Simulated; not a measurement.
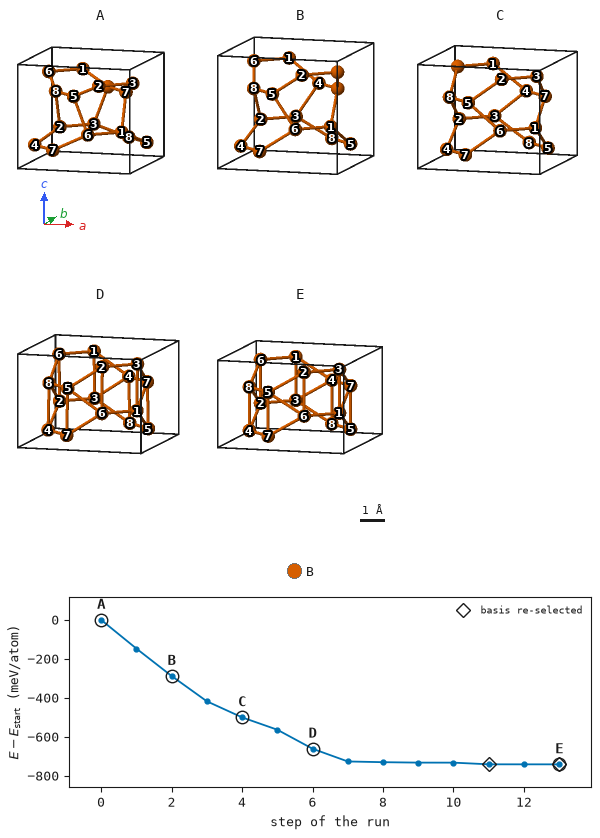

Frames of a relaxation of a crystal of B (a generated structure, set up in I-42m) (coarse preliminary run), marked on the history of the run. A ball-and-stick model of the conventional cell (2 times the calculation's cell), seen slightly off an axis. Lengths and directions refer to the drawn axes.

The calculation used an electronic-structure code, DFT PBE, scalar-relativistic, plane waves, PAW. (plane-wave cutoff 420 eV; k-point mesh 6 × 6 × 6; occupations gaussian; smearing width 0.1 eV; no spin polarisation; cell and atoms relaxed; force threshold 0.04 eV/Å; at most 70 steps)

What happens along the run?

The energy falls by 741 meV per atom in 11 accepted moves (13 points after the start). Largest force component: 1.3 eV/Å at the start, 0.0022 eV/Å at the end. Pressure: 33.97 GPa at the start and 0.05 GPa at the end. At 2 points the geometry stayed and the basis and grid were re-selected for the new cell (energy shift of 8.6 meV per atom at most each time). The largest moves relative to the cell, 0.61 Å, are those of 8 atoms (B1, B2, B3, B4 and others). B4 goes along [3 2 −2]. The drawn cell changes as follows: a = b 5.043 → 5.678 Å (+12.6 %), c 4.532 → 3.797 Å (−16.2 %); the volume changes by +6.2 %. Near-neighbour distances that change, for instance: B1–B8 2.644 → 1.882 Å, B1–B3 2.483 → 1.898 Å, B1–B4 1.650 → 1.882 Å, B1–B7 1.765 → 1.882 Å. New near contacts form: B1–B8 (2.64 → 1.88 Å), B2–B7 (2.64 → 1.88 Å), B3–B5 (2.64 → 1.88 Å), B4–B6 (2.64 → 1.88 Å). Among the angles between lasting bonds that change: B4–B3–B8 93.2° → 60.6°, B2–B3–B8 152.4° → 127.6°, B2–B3–B4 104.7° → 127.6°. The space group (tolerance 0.01 Å) goes from I-42m (No. 121) to P4_2/mmc (No. 131). The run took 60 s on 1 thread of Arm Neoverse V1 (shared host), peak memory 0.33 GiB. Energy changes below include the shifts from bases selected anew. From step 0 to 2: B atoms move most (0.27 Å), volume +23.5 %, energy −288 meV per atom. From step 2 to 4: B atoms move most (0.27 Å), volume −4.0 %, energy −212 meV per atom. From step 4 to 6: B atoms move most (0.05 Å), volume −7.9 %, energy −161 meV per atom. From step 6 to 13: B atoms move most (0.03 Å), volume −2.7 %, energy −80.1 meV per atom.

```
step  E − E(0), meV/atom  largest force component, eV/Å  pressure, GPa  volume, Å³/atom                      note
   0                0.00                         1.3095          33.97            7.203                          
   1             -146.96                         0.9160          11.98            7.914                          
   2             -287.78                         0.6699         -10.82            8.895                          
   3             -417.54                         0.3792         -10.76            8.578                          
   4             -500.06                         0.3448         -14.25            8.539                          
   5             -563.44                         0.3030          -8.50            8.178                          
   6             -661.01                         0.4545          -5.27            7.865                          
   7             -726.30                         0.1349           1.31            7.578                          
   8             -730.00                         0.1988           1.44            7.569                          
   9             -732.22                         0.0379           1.25            7.575                          
  10             -732.36                         0.0108           0.14            7.614                          
  11             -740.92                         0.0029           1.06            7.614  same geometry, new basis
  12             -741.05                         0.0021           0.05            7.651                          
  13             -741.13                         0.0022           0.05            7.651  same geometry, new basis
```
